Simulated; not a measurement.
## LiH: a failed or faulty run and its cure

System: LiH (P6₃/mmc, 4 atoms in the cell).
Method of run A: DFT, r2SCAN, plane waves, PAW, no spin polarisation.

The structure was built on a prototype by a generator. Some settings of this run were made unusual or wrong on purpose. The geometry comes from this level: r2SCAN. Text and figures count atoms from 1; the logs count them from 0 in places.

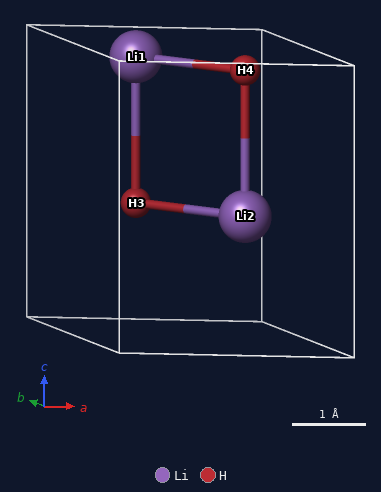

**Figure 1.** The structure (ball-and-stick view of the cell of the calculation, seen slightly off an axis; atoms are numbered from 1 in the order of the input). Near neighbours in the crystal (not all of them lie inside the picture): Li has 5 H at 1.88 to 2.03 Å; H has 5 Li at 1.88 to 2.03 Å.

### Input, run A
```yaml
crystal:
  lattice:
    - [3.2558267816, 0.0, 0.0]
    - [-1.6279133908, 2.8196287032, 0.0]
    - [0.0, 0.0, 4.0684446705]
  atoms:
    - { symbol: Li, position: [0.3333333333, 0.6666666667, -0.0625092883] }
    - { symbol: Li, position: [0.6666666667, 0.3333333333, 0.4374907117] }
    - { symbol: H, position: [0.3333333333, 0.6666666667, 0.4375092883] }
    - { symbol: H, position: [0.6666666667, 0.3333333333, 0.9375092883] }
kpoints:
  mp_grid: { grid: [2, 4, 6] }
hamiltonian:
  xc: r2scan
scf:
  occupations: { method: fixed }
  n_extra_bands: 5
output:
  forces: true
  stress: true
  eigenvalues: true
```

Command:
```bash
dft run input.yaml --threads 4 --pin off --max-ram 3686MiB --backend cpu --events-out ev --progress --plain --runs-dir out
```

Hardware: 4 threads of an x86-64 CPU, shared host.

### Output, shortened to warnings, some set-up lines, iterations and results (run A)
```
Warning: the atoms were moved onto the symmetric positions of the space group found under crystal.symmetry.tolerance 1.0e-5 (fractional; no operation is sought that the atoms, as they stand in a round, miss by more than twice it, and no atom is moved by as much as it), and the run uses the moved positions. Before a round's move an operation carried an atom to 7.56e-5 Å from where it should land, …
Warning: crystal.symmetry: narrowed to the stabiliser of the k-point mesh — unitary ops 24 → 8; excluded 16 operations that carry a point of the 2×4×6 mesh (shift [0, 0, 0]) off the mesh (the run samples exactly the mesh kpoints.mp_grid names, as under crystal.symmetry.detect: false, and its converged state has the mesh's symmetry, not the crystal's; ε∞, the Born charges and the force constants …
Basis set: ecut = 500 eV, 933 PW (Γ), exchange–correlation on 96×96×120 points (64 copies of the dense FFT grid, shifted against one another)
Symmetry: 8 space group operations
k-points: 20 of 48
Initial density: superposition of atomic densities (neutral atoms: chi_scale 0, normalization atom), corrected by the library's trained network
[...]
SCF iter   1: F=—  HF=-443.946722 eV  |F-HF|=—  |Δ(HF+E_count)|=         —  Δρ=2.68e-3  dr2=1.68e-3  dr2_τ=4.08e-3  ethr=1.77e-3  ⟨swp⟩=3.6  Hψ=962  notcnv=0  defer=50
SCF iter   2: F=—  HF=-443.972448 eV  |F-HF|=—  |Δ(HF+E_count)|=   2.57e-2  Δρ=1.81e-3  dr2=1.31e-3  dr2_τ=1.67e-5  ethr=2.10e-5  ⟨swp⟩=3.0  Hψ=512  notcnv=0  defer=60
SCF iter   3: F=—  HF=-443.973040 eV  |F-HF|=—  |Δ(HF+E_count)|=   5.92e-4  Δρ=5.68e-4  dr2=6.94e-5  dr2_τ=3.45e-6  ethr=1.63e-5  ⟨swp⟩=2.0  Hψ=242  notcnv=0  defer=58
SCF iter   4: F=—  HF=-443.973047 eV  |F-HF|=—  |Δ(HF+E_count)|=   6.97e-6  Δρ=2.38e-4  dr2=1.63e-5  dr2_τ=4.56e-7  ethr=8.67e-7  ⟨swp⟩=1.1  Hψ=162  notcnv=0  defer=33
SCF iter   5: F=-443.973049 eV  HF=-443.973049 eV  |F-HF|=4.94e-8  |Δ(HF+E_count)|=   2.07e-6  Δρ=1.64e-5  dr2=9.61e-8  dr2_τ=1.22e-9  ethr=2.03e-7  ⟨swp⟩=2.0  Hψ=195  …
SCF iter   6: F=-443.973049 eV  HF=-443.973049 eV  |F-HF|=3.20e-9  |Δ(HF+E_count)|=   6.80e-8  Δρ=3.37e-6  dr2=4.64e-9  dr2_τ=6.00e-11  ethr=1.20e-9  ⟨swp⟩=6.4  Hψ=1013  …
SCF 1 converged in 6 iterations: F = -443.973049 eV  dr2 = 4.64e-9
SCF converged after 6 iterations
Free energy (F): -443.973049 eV
Harris-Foulkes:  -443.973049 eV  (|F-HF|=3.20e-9)
Internal energy: -443.973049 eV  (E = F + TS)
E sigma→0 (E₀):  -443.973049 eV
Fermi energy:    0.103059 eV
--- Per-component energies (eV) ---
  E_band       = -193.130702
  E_kinetic    = 72.186194
  E_local      = -274.721582  (includes V_loc(G=0)·N_el)
  E_nonlocal   = -63.487886
  E_hartree    = 79.685273
  E_xc         = -39.875078
  E_vxc        = -55.964266  (∫ρ·V_xc dr)
  E_paw        = -44.755674  (= ΣΔE_a)
  E_vpaw       = -33.314357  (= ΣTr[D̂ρ^β])
  E_aug_tail   = -0.001098  (compensation charges beyond the density's cutoff)
  E_vtau       = 2.801667  (kinetic-family band-sum trace: ∫τ·v_τ [+ j·A + Jᵃ·Aᵃ] dr)
  E_ewald      = -173.003199
  E_smearing   = -0.000000  (= −TS)
  E_closure    = 0.000000  (closes the sum)
  Σ components = -443.973049   (vs F -443.973049, Δ=0.00e0)
--- Forces (eV/Å), atoms counted from 1 ---
  atom   1  Li     0.00000000    -0.03717275     0.00000000
  atom   2  Li     0.00000000     0.03717275     0.00000000
  atom   3  H      0.00000000    -0.09031458     0.00000000
  atom   4  H      0.00000000     0.09031458     0.00000000
  max |Σ_I F_I| component: 2.78e-17 eV/Å
--- Stress (GPa, compression-positive) ---
        0.211375       0.000000       0.000000
        0.000000      -0.362459       0.000000
        0.000000       0.000000      -0.890507
  P = ⅓ Tr σ = -0.3472 GPa (-3.472 kbar)
```

### What should be changed in this input?

Some settings of this run were drawn to be unusual or wrong. It converged; results that depend on the unusual settings are not reference values. Warnings of the run: the structure was made exactly symmetric; the k-point mesh lowers the symmetry that the run can use.

A run of the same system that converges differs from this input as follows (lines with − go, lines with + come):
```diff
-  mp_grid: { grid: [2, 4, 6] }
+  mp_grid: { grid: [6, 6, 4] }
```

### Output, shortened to warnings, some set-up lines, iterations and results (run B)
```
Warning: the atoms were moved onto the symmetric positions of the space group found under crystal.symmetry.tolerance 1.0e-5 (fractional; no operation is sought that the atoms, as they stand in a round, miss by more than twice it, and no atom is moved by as much as it), and the run uses the moved positions. Before a round's move an operation carried an atom to 7.56e-5 Å from where it should land, …
Basis set: ecut = 500 eV, 933 PW (Γ), exchange–correlation on 96×96×120 points (64 copies of the dense FFT grid, shifted against one another)
Symmetry: 24 space group operations
k-points: 21 of 144
Initial density: superposition of atomic densities (neutral atoms: chi_scale 0, normalization atom), corrected by the library's trained network
[...]
SCF iter   1: F=—  HF=-443.908669 eV  |F-HF|=—  |Δ(HF+E_count)|=         —  Δρ=2.99e-3  dr2=2.65e-3  dr2_τ=4.23e-3  ethr=1.77e-3  ⟨swp⟩=3.5  Hψ=1007  notcnv=0  defer=56
SCF iter   2: F=—  HF=-443.937134 eV  |F-HF|=—  |Δ(HF+E_count)|=   2.85e-2  Δρ=2.02e-3  dr2=1.68e-3  dr2_τ=1.81e-5  ethr=3.31e-5  ⟨swp⟩=3.0  Hψ=531  notcnv=0  defer=60
SCF iter   3: F=—  HF=-443.937723 eV  |F-HF|=—  |Δ(HF+E_count)|=   5.89e-4  Δρ=1.19e-3  dr2=5.00e-4  dr2_τ=9.52e-6  ethr=2.11e-5  ⟨swp⟩=2.0  Hψ=254  notcnv=0  defer=61
SCF iter   4: F=—  HF=-443.937743 eV  |F-HF|=—  |Δ(HF+E_count)|=   2.04e-5  Δρ=3.55e-4  dr2=3.76e-5  dr2_τ=9.88e-7  ethr=6.25e-6  ⟨swp⟩=2.7  Hψ=247  notcnv=0  defer=61
SCF iter   5: F=—  HF=-443.937746 eV  |F-HF|=—  |Δ(HF+E_count)|=   3.48e-6  Δρ=5.16e-5  dr2=1.10e-6  dr2_τ=1.21e-8  ethr=4.70e-7  ⟨swp⟩=2.0  Hψ=251  notcnv=0  defer=54
SCF iter   6: F=-443.937747 eV  HF=-443.937747 eV  |F-HF|=8.86e-9  |Δ(HF+E_count)|=   2.90e-7  Δρ=1.38e-5  dr2=7.76e-8  dr2_τ=6.81e-10  ethr=1.25e-9  ⟨swp⟩=6.7  Hψ=1091  …
SCF 1 converged in 6 iterations: F = -443.937747 eV  dr2 = 7.76e-8
SCF converged after 6 iterations
Free energy (F): -443.937747 eV
Harris-Foulkes:  -443.937747 eV  (|F-HF|=8.86e-9)
Internal energy: -443.937747 eV  (E = F + TS)
E sigma→0 (E₀):  -443.937747 eV
Fermi energy:    0.120604 eV
--- Per-component energies (eV) ---
  E_band       = -193.037415
  E_kinetic    = 72.328495
  E_local      = -274.850893  (includes V_loc(G=0)·N_el)
  E_nonlocal   = -63.476782
  E_hartree    = 79.747828
  E_xc         = -39.924240
  E_vxc        = -56.027481  (∫ρ·V_xc dr)
  E_paw        = -44.757855  (= ΣΔE_a)
  E_vpaw       = -33.306880  (= ΣTr[D̂ρ^β])
  E_aug_tail   = -0.001101  (compensation charges beyond the density's cutoff)
  E_vtau       = 2.801898  (kinetic-family band-sum trace: ∫τ·v_τ [+ j·A + Jᵃ·Aᵃ] dr)
  E_ewald      = -173.003199
  E_smearing   = -0.000000  (= −TS)
  E_closure    = -0.000000  (closes the sum)
  Σ components = -443.937747   (vs F -443.937747, Δ=0.00e0)
--- Forces (eV/Å), atoms counted from 1 ---
  atom   1  Li     0.00000000     0.00000000     0.00000000
  atom   2  Li     0.00000000     0.00000000     0.00000000
  atom   3  H      0.00000000     0.00000000     0.00000000
  atom   4  H     -0.00000000    -0.00000000     0.00000000
  max |Σ_I F_I| component: 9.25e-18 eV/Å
--- Stress (GPa, compression-positive) ---
        0.042916       0.000000       0.000000
        0.000000       0.042916       0.000000
        0.000000       0.000000      -0.020663
  P = ⅓ Tr σ = 0.0217 GPa (0.217 kbar)
```

### The two runs side by side

| quantity | run A | run B |
| --- | --- | --- |
| outcome | converged | converged |
| free energy per atom (eV) | −110.9933 | −110.9844 |
| gap on the mesh (eV) | 3.38 | 2.34 |
| pressure (GPa) | −0.35 | 0.02 |
| largest force (eV/Å) | 0.090 | 0.000 |
| SCF iterations | 6 | 6 |
| irreducible k-points | 20 | 21 |
| plane waves at Γ | 933 | 933 |

The free energy of run B is 8.8 meV per atom higher, which measures how much it depends on this numerical setting. The gap on the mesh goes from 3.38 to 2.34 eV. The pressure goes from −0.35 to 0.02 GPa. The largest force goes from 0.090 to 0.000 eV/Å. The number of SCF iterations is the same. The irreducible k-points go from 20 to 21.

Notes on run B: The program warns: the structure was made exactly symmetric.

Time and hardware: of two timed runs behind this (inputs of 4 atoms), the shorter took 0.44 s of wall time and the longer 0.46 s, on 4 threads (processor not recorded). Of these: r2SCAN single point, 0.44 s. The program was a development build.
